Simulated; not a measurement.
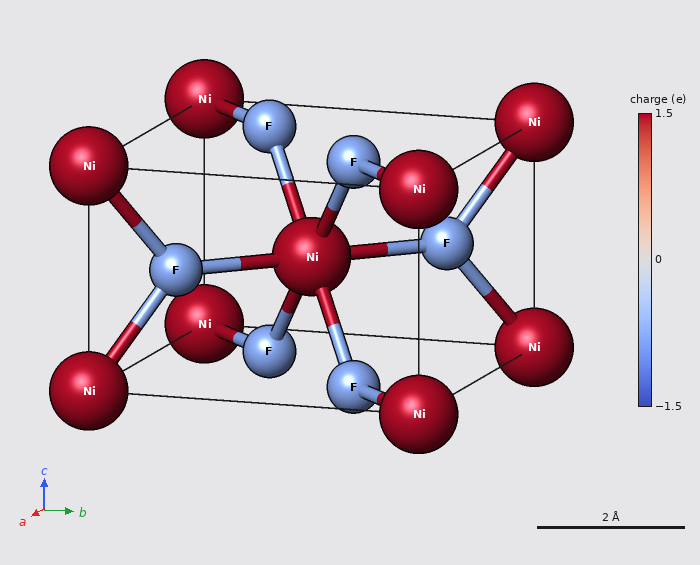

Ball-and-stick representation of a periodic structure, projected slightly off an axis. The frame is the simulation cell; atoms at its boundary are shown with their periodic copies. The atoms of this NiF2 cell are coloured by their Bader charge.

Computational set-up: unnamed code, DFT, PAW plane waves, PBE+U, a plane-wave cutoff of 420 eV, k-points on a 5×5×8 grid, Fermi-Dirac smearing of 0.016 eV, U_eff = 5.70 eV on Ni d, collinear spins. The state is antiferromagnetic.

Which atoms are positive and which negative?

Answer. Most positive: Ni; most negative: F. Charges: about Ni +1.5 e; F -0.7 e.

The geometry is that of a generated cell, made by putting these elements into a known structure type (the compound may or may not exist in this form), without relaxation. It was run through an electronic-structure code as a DFT input.

The run behind this (6 atoms in its input) took 93 s of wall time on one thread (processor not recorded). The program was a development build.
